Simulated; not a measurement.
W (P6_3/mmc, No. 194): the geometry given to an electronic-structure calculation, possibly off equilibrium; the starting structure was generated, so it need not be a known form of this composition.

```
W
1.0
     2.78275    0.00000    0.00000
    -1.39137    2.40993    0.00000
     0.00000    0.00000    4.93971
W
2
Direct
  0.33333 0.66667 0.75000
  0.66667 0.33333 0.25000
```

What will a HAADF-like image along [201] show? Simulation: incoherent imaging, intensity Z^1.7 per atom, probe width 0.70 Å, thin sample. The probe carries 25 % of its weight in a tail 2.5 times as wide. The display is stretched by a gamma of 0.65; percentages refer to the linear signal. Shot noise and the speckle of an amorphous layer were added.

The columns repeat on a centred rectangular net of 1.85 × 4.82 Å (plane group c2mm). All columns are alike (W). The shortest distance between visible columns is 1.22 Å in projection. Along the beam the structure repeats every 7.44 Å (by the cell; the image doesn't show it).

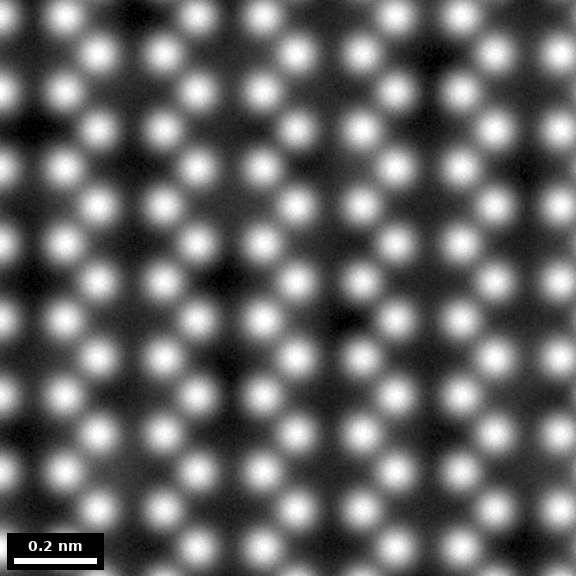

The simulated image.

Timing: the calculation behind this (2 atoms in its input, 2 SCF iterations) took 48 s of wall time on 4 threads (processor not recorded). The program was a development build.
